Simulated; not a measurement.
A series of calculations on Ba16H

**1. Relaxation**

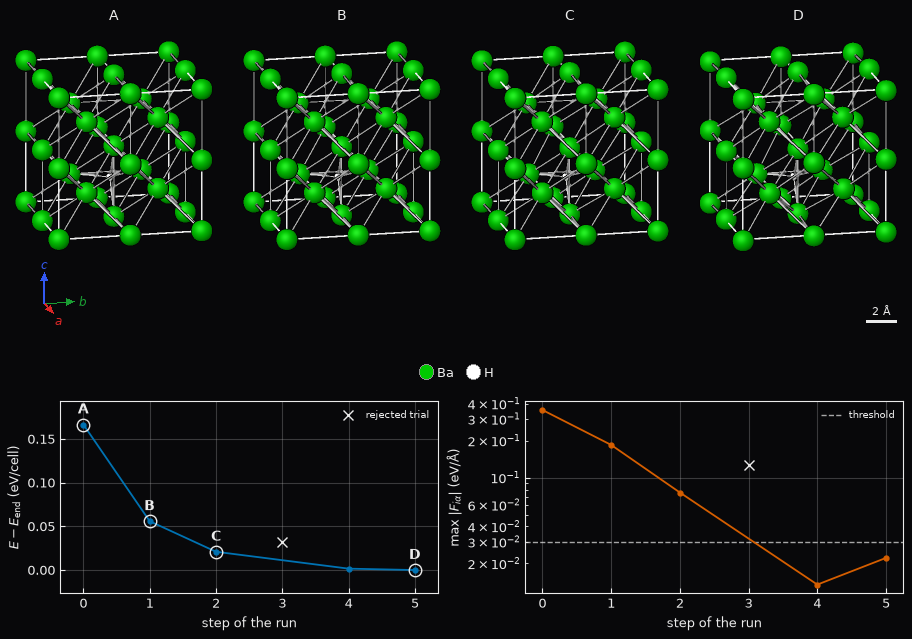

Frames of a relaxation of a defect cell of composition Ba₁₆H, marked on the history of the run. Style: ball-and-stick. Shown: the cell of the calculation, slightly off an axis.

It is an interstitial H in bcc Ba. The run was meant to prepare an end point of a later path (interstitial hop) calculation, from a guessed geometry.

These are results of DFT PBE, scalar-relativistic, plane waves, PAW, not measurements.

The input:
```yaml
crystal:
  lattice:
    - [10.04, 0.0, 0.0]
    - [0.0, 10.04, 0.0]
    - [0.0, 0.0, 10.04]
  atoms:
    - { symbol: Ba, position: [0.0, 0.0, 0.0] }
    - { symbol: Ba, position: [0.5, 0.0, 0.0] }
    - { symbol: Ba, position: [0.0, 0.5, 0.0] }
    - { symbol: Ba, position: [0.0, 0.0, 0.5] }
    - { symbol: Ba, position: [0.25, 0.25, 0.25] }
    - { symbol: Ba, position: [0.5, 0.5, 0.0] }
    - { symbol: Ba, position: [0.5, 0.0, 0.5] }
    - { symbol: Ba, position: [0.75, 0.25, 0.25] }
    - { symbol: Ba, position: [0.0, 0.5, 0.5] }
    - { symbol: Ba, position: [0.25, 0.75, 0.25] }
    - { symbol: Ba, position: [0.25, 0.25, 0.75] }
    - { symbol: Ba, position: [0.5, 0.5, 0.5] }
    - { symbol: Ba, position: [0.75, 0.75, 0.25] }
    - { symbol: Ba, position: [0.75, 0.25, 0.75] }
    - { symbol: Ba, position: [0.25, 0.75, 0.75] }
    - { symbol: Ba, position: [0.75, 0.75, 0.75] }
    - { symbol: H, position: [0.3884145, 0.4972764, 0.2498903] }
basis:
  ecutwfc: 420.0
kpoints:
  mp_grid: { grid: [2, 2, 2] }
hamiltonian:
  xc: pbe
scf:
  occupations: { method: gaussian, width: 0.05 }
  lower_state_search: "off"
relax:
  f_tol: 0.03
  max_steps: 60
  adjacent_minimum: "off"
```

Command:
```bash
dft run input.yaml --threads 4 --pin off --max-ram 10240MiB --backend cpu --events-out ev --progress --plain --runs-dir out
```

**What happens along the run?**

After 4 accepted moves (5 points after the start) the energy has fallen by 0.167 eV per cell of the calculation. The largest force component goes from 0.36 to 0.022 eV/Å. The line search rejected the trial step at point 3 of the run, counted from 0. The largest moves, 0.21 Å, are those of Ba6 and Ba12. Ba12 goes roughly along −c. Largest moves by element: Ba 0.21 Å, H 0.15 Å. The cell stays as it was. Near-neighbour distances that change, for instance: Ba6–Ba12 5.020 → 4.599 Å, Ba5–Ba10 5.020 → 4.607 Å, Ba10–H17 2.893 → 2.620 Å, Ba5–H17 2.845 → 2.625 Å. Among the angles between lasting bonds that change: Ba6–H17–Ba12 131.9° → 121.4°, Ba6–H17–Ba10 100.8° → 103.6°. From step 0 to 1: Ba atoms move most (0.10 Å), energy −0.111 eV per cell of the calculation. From step 1 to 2: Ba10 moves most (0.10 Å), energy −35.0 meV per cell of the calculation. From step 2 to 5: Ba8 moves most (0.11 Å), energy −20.9 meV per cell of the calculation.

| step | E − E(0), meV/atom | largest force component, eV/Å | note |
| --- | --- | --- | --- |
| 0 | 0.00 | 0.3557 |  |
| 1 | -6.51 | 0.1847 |  |
| 2 | -8.57 | 0.0756 |  |
| 3 | -7.91 | 0.1269 | rejected |
| 4 | -9.71 | 0.0134 |  |
| 5 | -9.80 | 0.0222 |  |

**2. Relaxation**

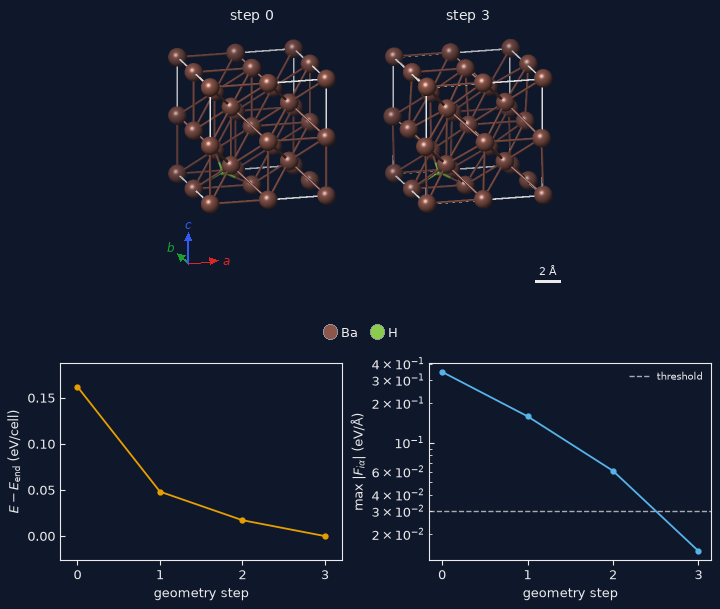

First and last geometry of a relaxation of a defect cell of composition Ba$_{16}$H, with the history of the run. Style: ball-and-stick. Shown: the cell of the calculation, slightly off an axis.

It is an interstitial H in bcc Ba. The run was meant to prepare an end point of a later path (interstitial hop) calculation, from a guessed geometry.

These are results of DFT PBE, scalar-relativistic, plane waves, PAW, not measurements.

The input:
```yaml
crystal:
  lattice:
    - [10.04, 0.0, 0.0]
    - [0.0, 10.04, 0.0]
    - [0.0, 0.0, 10.04]
  atoms:
    - { symbol: Ba, position: [0.0, 0.0, 0.0] }
    - { symbol: Ba, position: [0.5, 0.0, 0.0] }
    - { symbol: Ba, position: [0.0, 0.5, 0.0] }
    - { symbol: Ba, position: [0.0, 0.0, 0.5] }
    - { symbol: Ba, position: [0.25, 0.25, 0.25] }
    - { symbol: Ba, position: [0.5, 0.5, 0.0] }
    - { symbol: Ba, position: [0.5, 0.0, 0.5] }
    - { symbol: Ba, position: [0.75, 0.25, 0.25] }
    - { symbol: Ba, position: [0.0, 0.5, 0.5] }
    - { symbol: Ba, position: [0.25, 0.75, 0.25] }
    - { symbol: Ba, position: [0.25, 0.25, 0.75] }
    - { symbol: Ba, position: [0.5, 0.5, 0.5] }
    - { symbol: Ba, position: [0.75, 0.75, 0.25] }
    - { symbol: Ba, position: [0.75, 0.25, 0.75] }
    - { symbol: Ba, position: [0.25, 0.75, 0.75] }
    - { symbol: Ba, position: [0.75, 0.75, 0.75] }
    - { symbol: H, position: [0.24903621, 0.50060339, 0.12675452] }
basis:
  ecutwfc: 420.0
kpoints:
  mp_grid: { grid: [2, 2, 2] }
hamiltonian:
  xc: pbe
scf:
  occupations: { method: gaussian, width: 0.05 }
  lower_state_search: "off"
relax:
  f_tol: 0.03
  max_steps: 60
  adjacent_minimum: "off"
```

Command:
```bash
dft run input.yaml --threads 4 --pin off --max-ram 10240MiB --backend cpu --events-out ev --progress --plain --runs-dir out
```

**What do the curves and the structures tell?**

It converged. The largest moves, 0.21 Å, are those of Ba3, Ba5, Ba6 and Ba10. Ba6 goes along −a. Largest moves by element: Ba 0.21 Å, H 0.02 Å. The cell stays as it was. Near-neighbour distances that change, for instance: Ba3–Ba6 5.020 → 4.604 Å, Ba5–Ba10 5.020 → 4.606 Å, Ba3–Ba10 4.347 → 4.133 Å, Ba6–H17 2.823 → 2.631 Å. Bond angles that change, for instance: Ba5–H17–Ba10 127.5° → 122.2°, Ba3–H17–Ba6 126.2° → 122.1°, Ba5–H17–Ba6 101.2° → 103.6°. The energy falls by 0.162 eV per cell of the calculation in 3 geometry steps. Largest force component: 0.35 eV/Å at the start, 0.015 eV/Å at the end.

```json
{"step": "0", "E − E(0), meV/atom": "0.00", "largest force component, eV/Å": "0.3467"}
{"step": "1", "E − E(0), meV/atom": "-6.69", "largest force component, eV/Å": "0.1588"}
{"step": "2", "E − E(0), meV/atom": "-8.52", "largest force component, eV/Å": "0.0609"}
{"step": "3", "E − E(0), meV/atom": "-9.53", "largest force component, eV/Å": "0.0149"}
```

**3. Path**

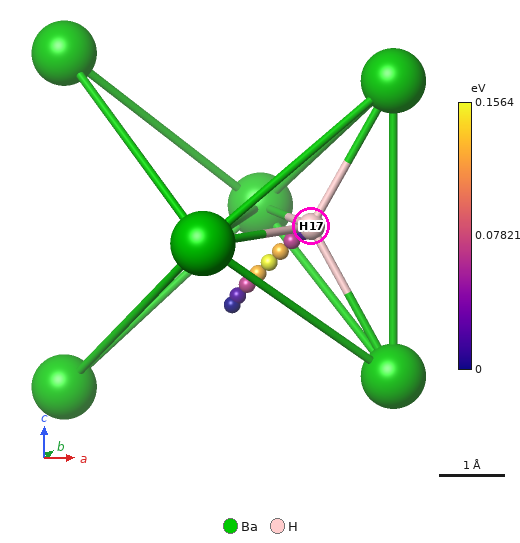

A nudged-elastic-band calculation for Ba with an interstitial H (17 atoms in the cell). Images are numbered from 0 (start) to 8 (end). The start is drawn whole; smaller spheres mark the moving atoms (H) in the later images, joined by lines and coloured by the energy of the image relative to the start. A ball-and-stick model of the atoms within 5.1 Å of the middle of the path, seen slightly off an axis. The moving atom is ringed, with any periodic copies. Bonds to atoms that aren't drawn are left out.

These are results of an electronic-structure code, DFT PBE, scalar-relativistic, plane waves, PAW, not measurements.

The input:
```yaml
crystal:
  lattice:
    - [10.04, 0.0, 0.0]
    - [0.0, 10.04, 0.0]
    - [0.0, 0.0, 10.04]
  atoms:
    - { symbol: Ba, position: [0.00881726, -0.00019905, -0.00713759] }
    - { symbol: Ba, position: [0.49556589, -0.00013688, 0.00875561] }
    - { symbol: Ba, position: [-0.01312698, 0.49981483, -0.00872045] }
    - { symbol: Ba, position: [0.00881867, -0.00019907, 0.5071232] }
    - { symbol: Ba, position: [0.24907618, 0.27035383, 0.24999488] }
    - { symbol: Ba, position: [0.50244886, 0.49983916, 0.02095981] }
    - { symbol: Ba, position: [0.4955671, -0.00013677, 0.49123348] }
    - { symbol: Ba, position: [0.76507863, 0.24092341, 0.24999326] }
    - { symbol: Ba, position: [-0.01312756, 0.49981487, 0.50870678] }
    - { symbol: Ba, position: [0.24911374, 0.72925729, 0.24999482] }
    - { symbol: Ba, position: [0.25647403, 0.25869693, 0.74999475] }
    - { symbol: Ba, position: [0.50244475, 0.49983902, 0.47902253] }
    - { symbol: Ba, position: [0.76502111, 0.75867392, 0.24999301] }
    - { symbol: Ba, position: [0.74294785, 0.24292831, 0.74999288] }
    - { symbol: Ba, position: [0.25646976, 0.74098817, 0.74999465] }
    - { symbol: Ba, position: [0.74293456, 0.75670486, 0.74999285] }
    - { symbol: H, position: [0.37389065, 0.50011357, 0.24999584] }
basis:
  ecutwfc: 420.0
kpoints:
  mp_grid: { grid: [2, 2, 2] }
hamiltonian:
  xc: pbe
scf:
  occupations: { method: gaussian, width: 0.05 }
  lower_state_search: "off"
neb:
  images: 7
  f_tol: 0.03
  initial_path: linear
  max_iterations: 22
  optimiser: fire
  final_atoms:
    - { symbol: Ba, position: [0.00814017, 5.255e-05, 0.0046111] }
    - { symbol: Ba, position: [0.4917473, 5.254e-05, 0.00460452] }
    - { symbol: Ba, position: [0.0206833, 0.50005807, -0.00160838] }
    - { symbol: Ba, position: [-0.00649097, 2.93e-05, 0.49320954] }
    - { symbol: Ba, position: [0.24991137, 0.27061322, 0.25194034] }
    - { symbol: Ba, position: [0.47924204, 0.50005813, -0.00166071] }
    - { symbol: Ba, position: [0.50637427, 2.946e-05, 0.49320895] }
    - { symbol: Ba, position: [0.74992139, 0.25820179, 0.24551627] }
    - { symbol: Ba, position: [-0.00727736, 0.50003409, 0.51220955] }
    - { symbol: Ba, position: [0.24991134, 0.72942707, 0.25189814] }
    - { symbol: Ba, position: [0.24994533, 0.2428326, 0.73791037] }
    - { symbol: Ba, position: [0.50718919, 0.50003404, 0.51220329] }
    - { symbol: Ba, position: [0.74992153, 0.74186864, 0.24551021] }
    - { symbol: Ba, position: [0.74995284, 0.24371402, 0.7570398] }
    - { symbol: Ba, position: [0.24994538, 0.75722075, 0.73790661] }
    - { symbol: Ba, position: [0.74995275, 0.75636051, 0.75704081] }
    - { symbol: H, position: [0.24996636, 0.50001661, 0.12521412] }
  order_check: false
```

Run as
```bash
dft run input.yaml --threads 4 --pin off --max-ram 10240MiB --backend cpu --events-out ev --progress --plain --runs-dir out
```

What moves, how far, and at what cost in energy?

Answer. The H atom travels furthest, 1.77 Å from end to end, along [−1 0 −1], on a straight line. At the highest image its nearest neighbour (Ba) is 2.56 Å away, against 2.62 Å at the start, and the surrounding atoms stand up to 0.12 Å off the mean of their end positions. The barrier is about 0.156 eV in both directions, with image 4 at the top; the ends have the same energy. The band converged in 17 iterations, with a climbing image at the top.

The run took 19 min on 4 threads of Intel(R) Xeon(R) Platinum 8488C (Sapphire Rapids) (shared host), peak memory 4.9 GiB.
